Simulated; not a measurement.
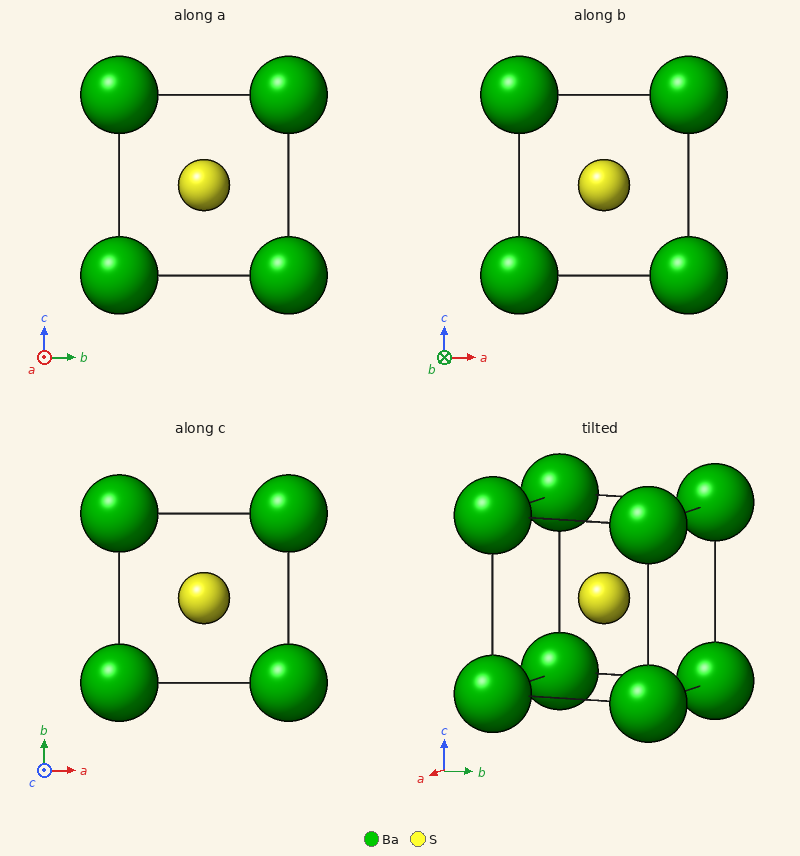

Spheres-only representation of a periodic structure, projected along the a axis, along the b axis, along the c axis and slightly off an axis. The wireframe shows the conventional unit cell.

Lattice parameters: a = 3.6444 Å, b = 3.6444 Å, c = 3.8859 Å, α = 90.000°, β = 90.000°, γ = 90.000°.

Set out the cell and atoms as a CIF in P1 with every atom of the cell.

```cif
data_structure
_symmetry_space_group_name_H-M 'P 1'
_symmetry_Int_Tables_number 1
_cell_length_a 3.6444
_cell_length_b 3.6444
_cell_length_c 3.8859
_cell_angle_alpha 90.000
_cell_angle_beta 90.000
_cell_angle_gamma 90.000
_cell_volume 51.61
loop_
_atom_site_label
_atom_site_type_symbol
_atom_site_fract_x
_atom_site_fract_y
_atom_site_fract_z
_atom_site_occupancy
Ba1 Ba 0.0000 0.0000 0.0000 1
S1 S 0.5000 0.5000 0.5000 1
```

Starting structure: a structure type filled with these elements by a generator (whether the compound takes this form wasn't checked). The cell was then strained or its atoms displaced on purpose. A calculation with the program used it as input.

At this level of theory the cell isn't at rest (compressed, at 5 GPa), so its distances can differ from those at equilibrium, the more so the softer the solid.

The PBE single point behind this (2 atoms in its input) needed 1.4 s on 4 threads (processor not recorded). The program was a development build.
